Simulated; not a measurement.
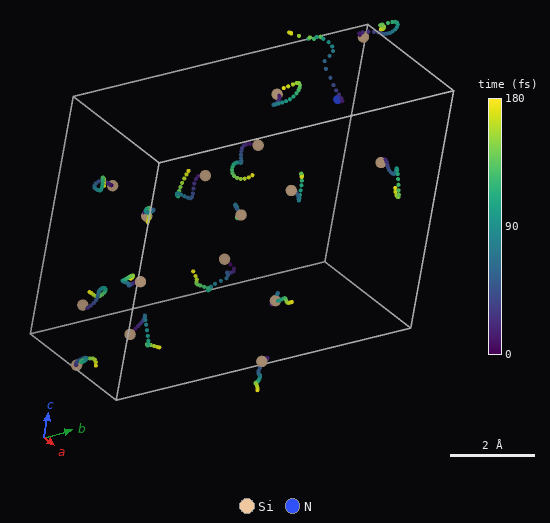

A Born-Oppenheimer molecular dynamics run of Si with an interstitial N (17 atoms in the cell), 180 fs long. Dots mark each atom's position at evenly spaced times, coloured by time; spheres stand at the starting positions. Seen slightly off an axis in the reduced simulation cell.

The calculation used DFT LDA, scalar-relativistic, plane waves, PAW. Set-up: plane-wave cutoff 420 eV; k-point mesh 2 × 2 × 2; Fermi-Dirac smearing 0.02 eV; spin collinear; constant energy (NVE); velocities drawn for 3000 K; time step 1 fs.

The input:
```yaml
crystal:
  lattice:
    - [0.0, 5.43, 5.43]
    - [5.43, 0.0, 5.43]
    - [5.43, 5.43, 0.0]
  atoms:
    - { symbol: Si, position: [0.05855884, -0.0278748, -0.0283323] }
    - { symbol: Si, position: [0.13291889, 0.12189157, 0.12139227] }
    - { symbol: Si, position: [-0.00584382, 0.0121571, 0.49397102] }
    - { symbol: Si, position: [0.10520202, 0.16054679, 0.60491916] }
    - { symbol: Si, position: [-0.00580567, 0.49448726, 0.01171888] }
    - { symbol: Si, position: [0.10530802, 0.60550783, 0.15997246] }
    - { symbol: Si, position: [0.01482729, 0.51494775, 0.51443352] }
    - { symbol: Si, position: [0.13965815, 0.63976669, 0.63927061] }
    - { symbol: Si, position: [0.50794798, 0.00811006, 0.00754101] }
    - { symbol: Si, position: [0.63404929, 0.13431855, 0.13414212] }
    - { symbol: Si, position: [0.4717978, -0.02819257, 0.55845762] }
    - { symbol: Si, position: [0.62160732, 0.1217934, 0.63252686] }
    - { symbol: Si, position: [0.4719773, 0.5587509, -0.02844708] }
    - { symbol: Si, position: [0.62162952, 0.63309903, 0.12132863] }
    - { symbol: Si, position: [0.51207104, 0.49432553, 0.49385709] }
    - { symbol: Si, position: [0.66041766, 0.60531537, 0.60488057] }
    - { symbol: "N", position: [0.32763898, 0.82789653, 0.82760754] }
magnetization:
  spin_polarized: true
basis:
  ecutwfc: 420.0
kpoints:
  mp_grid: { grid: [2, 2, 2] }
hamiltonian:
  xc: lda
scf:
  occupations: { method: fermi_dirac, width: 0.02 }
  lower_state_search: "off"
md:
  timestep: 1
  n_steps: 180
  ensemble: nve
  temperature: 3000.0
  initial_velocities: maxwell_boltzmann
  seed: 292827
```

Run as
```bash
dft run input.yaml --threads 1 --pin off --max-ram 3072MiB --backend cpu --events-out ev --progress --plain --runs-dir out
```

### What do the traces tell about the motion?

In the second half of the run the atoms are, in the root-mean-square, this far from where they began (common drift taken out): N 1.70 Å, Si 0.67 Å. Against the typical shortest distance between atoms in the first frame, about 2.3 Å these are large excursions, but over 180 fs one can't yet tell strong vibration from the start of diffusion. 1 of the 17 free atoms end more than three quarters of that spacing from the start. Bond changes: one N–Si bond breaks at about 50 fs; one Si–Si bond breaks at about 76 fs; one Si–Si bond forms at about 93 fs. The mean temperature in the second half is 1566 K (standard deviation 199 K). The first frame carries almost no forces, so kinetic energy first flows into potential energy: the temperature drops from 3000 to 1145 K within 17 fs, and without a thermostat its mean stays below the start. The potential energy in the second half lies on average 175 meV per atom above the first frame.

Limits of the set-up: the k-point mesh may be coarse for a cell with partly filled bands; the periodic images lie only 7.7 Å apart, so the values are limited by the cell's size.

Cost: the LDA dynamics run behind this (17 atoms in its input) needed 19 min of wall time on one thread of Arm Neoverse V1, with a peak memory of 0.61 GiB. The host was shared with other jobs. The program was a development build.
